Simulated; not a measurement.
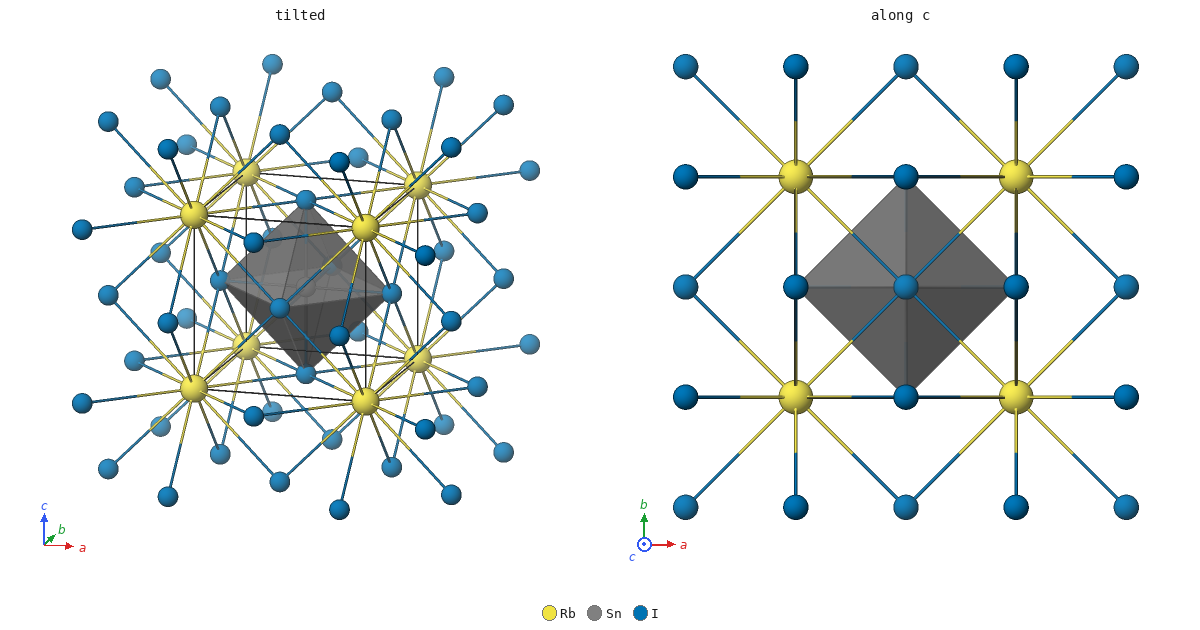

Drawn in the polyhedral manner and seen slightly off an axis and along the c axis. The wireframe shows the conventional unit cell. Some atoms of the next cells are drawn as well.

RbSnI3, cubic perovskite, space group Pm-3m (No. 221), a = 6.535 Å, b = 6.535 Å, c = 6.535 Å, α = 90.00°, β = 90.00°, γ = 90.00°. Its origin is a structure type filled with these elements by a generator (whether the compound takes this form wasn't checked). The cell was then strained or its atoms displaced on purpose. The program was used for an electronic-structure calculation on it.

This one geometry was computed with an electronic-structure code (DFT, plane waves, PAW) at three levels of theory: r2SCAN, HSE06 and PBE. It was relaxed with r2SCAN and then strained.

How does the band gap change with the level of theory?

Answer. PBE: a gap of 0.90 eV, direct; r2SCAN: a gap of 1.06 eV, direct; HSE06: a gap of 1.38 eV, direct.

Collect the results in a table.

Answer.
| level | cutoff (eV) | k-mesh of the run's cell | gap (eV) | pressure (GPa) |
| --- | --- | --- | --- | --- |
| r2SCAN | 500 | 4×4×4 | 1.06 | -1.8 |
| HSE06 | 420 | 2×2×2 | 1.38 | -0.9 |
| PBE | 420 | 4×4×4 | 0.90 | -1.4 |

Gaps are taken on the k-mesh, the band path or extra points of each run.

Wall-clock times with 5 atoms in the input: PBE single point, 14 s; r2SCAN single point, 30 s; HSE06 single point, 3.2 min. They ran on 2 threads (processor not recorded). Launch command: `dft run input.yaml --threads 2 --pin off --max-ram 2211MiB --backend cpu --events-out ev --progress --plain --runs-dir out`. The times give a sense of scale, and aren't a controlled comparison. The program was a development build.
